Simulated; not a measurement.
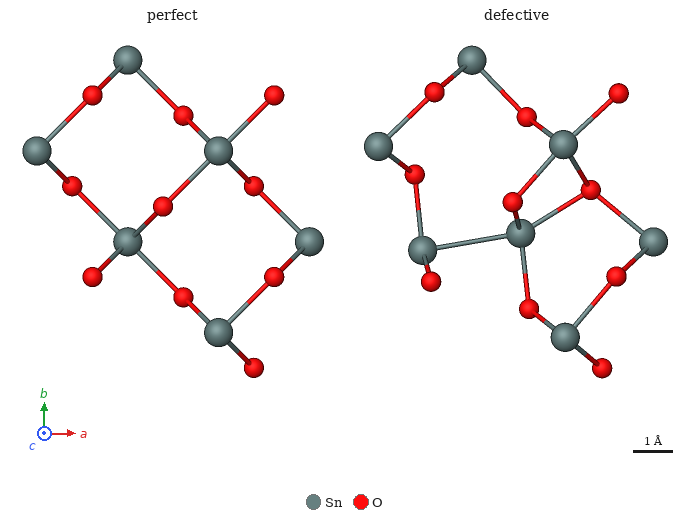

Left: perfect SnO2. Right: the same region with one point defect, after relaxing the atoms in a supercell of 72 sites. Style: ball-and-stick. Shown: the atoms within 4.6 Å of one point, in a slice 5.0 Å thick across the line of sight, along the c axis.

Computed with DFT, PBEsol, PAW, plane waves. (plane-wave cutoff 420 eV; k-point mesh 1 × 1 × 1; mesh shifted by (0.25, 0.25, 0.25); collinear spin) Fermi-Dirac smearing of 0.01 eV. A uniform background neutralises the charged cell. The axes drawn are those of the host's conventional cell.

Q: Which defect is it?

A: An extra tin atom is put between the host's atoms (an interstitial).

The charge state of the cell is −1.

Q: How does the lattice respond?

A: The Sn atom starts at a place that has, in the undisturbed host, about 1 O at 1.51 Å around it and ends with 4 O at 2.00 to 2.16 Å. Of the host's atoms, a tin atom moves furthest from its site, by 1.31 Å. The Sn atom itself moves about 1.19 Å from where it was put, the exact value depending on how a shift of the host is counted. The cell's net moment is 0.94 μB.

Limits of the set-up: the cell is charged, on a uniform background, and energies carry no finite-size correction.

The PBEsol relaxation behind this (73 atoms in its input) took 16 s (wall time) on one NVIDIA GB200 GPU, with 8 threads of Arm Neoverse V2. The command was `dft run in.yaml --threads 8 --pin off --max-ram 118750MiB --runs-dir r --events-out ev --progress --plain --backend cuda --devices 0, --max-vram 170GiB`. The machine was shared with other jobs. The program was a development build.
